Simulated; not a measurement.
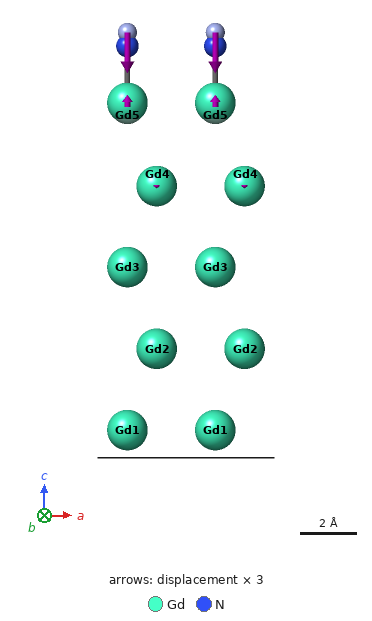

This is a constrained relaxation of a slab of composition Gd₅N (cut from the P6_3/mmc phase). The starting structure is drawn faded, the final one solid; purple arrows show the displacements, magnified 3 times.

A ball-and-stick model of the 2 × 1 repeat of the cell, outlined in the plane, without the vacuum, seen along the b axis.

The slab is the (0 0 1) face of Gd with N on it. 2 atoms are held fixed.

Level of theory: DFT PBE+U, scalar-relativistic, plane waves, PAW.

Input file:
```yaml
crystal:
  lattice:
    - [3.6515676241, 0.0, 0.0]
    - [-1.8257838121, 3.1623503261, 0.0]
    - [0.0, 0.0, 30.7056920173]
  atoms:
    - { symbol: Gd, position: [0.3333333333, 0.6666666667, 0.2768216393], spin: 8.39 }
    - { symbol: Gd, position: [0.6666666667, 0.3333333333, 0.3721271938], spin: 8.23 }
    - { symbol: Gd, position: [0.3333333333, 0.6666666667, 0.4680977266], spin: 8.25 }
    - { symbol: Gd, position: [0.6666666667, 0.3333333333, 0.5641222731], spin: 8.18 }
    - { symbol: Gd, position: [0.3333333333, 0.6666666667, 0.6555707308], spin: 8.34 }
    - { symbol: "N", position: [0.3333333333, 0.6666666667, 0.7428509654], spin: 3.0 }
basis:
  ecutwfc: 420
kpoints:
  mp_grid: { grid: [9, 9, 1] }
hamiltonian:
  xc: pbe
  hubbard: { sites: [{ species: Gd, l: f, u_eff: 6.0 }] }
scf:
  occupations: { method: gaussian, width: 0.1 }
  lower_state_search: "off"
output:
  forces: true
  eigenvalues: true
  populations: true
  write_density: true
  write_potential: true
  elf: true
  volumetric_format: npy
magnetization:
  spin_polarized: true
relax:
  adjacent_minimum: "off"
  f_tol: 0.03
  max_steps: 70
  constraints: [{ sites: [0, 1] }]
efield:
  axis: 3
  dipole_correction: true
  ramp_width: 0.04
```

Launched with:
```bash
dft run input.yaml --threads 4 --pin off --max-ram 10240MiB --backend cpu --events-out ev --progress --plain --runs-dir out
```

Describe the change and its energy.

Answer. After 4 accepted moves (5 points after the start) the energy has fallen by 0.823 eV per cell of the calculation. The largest force component left free by the constraints goes from 1.6 to 0.006 eV/Å. 1 step only repeated the SCF at the same geometry. The atom that moves furthest is N6 (0.49 Å along the normal (−c)). Largest moves by element: N 0.49 Å, Gd 0.15 Å. The lattice vectors keep their values. Near-neighbour distances that change, for instance: Gd5–N6 2.680 → 2.042 Å, Gd4–Gd5 3.511 → 3.663 Å, Gd3–Gd4 3.625 → 3.597 Å.

Limits of the set-up: the periodic images lie only 3.7 Å apart, so the values are limited by the cell's size.

Timing: the PBE+U relaxation behind this (6 atoms in its input) took 4.7 min of wall time on 4 threads of Arm Neoverse V2, with a peak memory of 1.4 GiB. The host was shared with other jobs. The program was a development build.
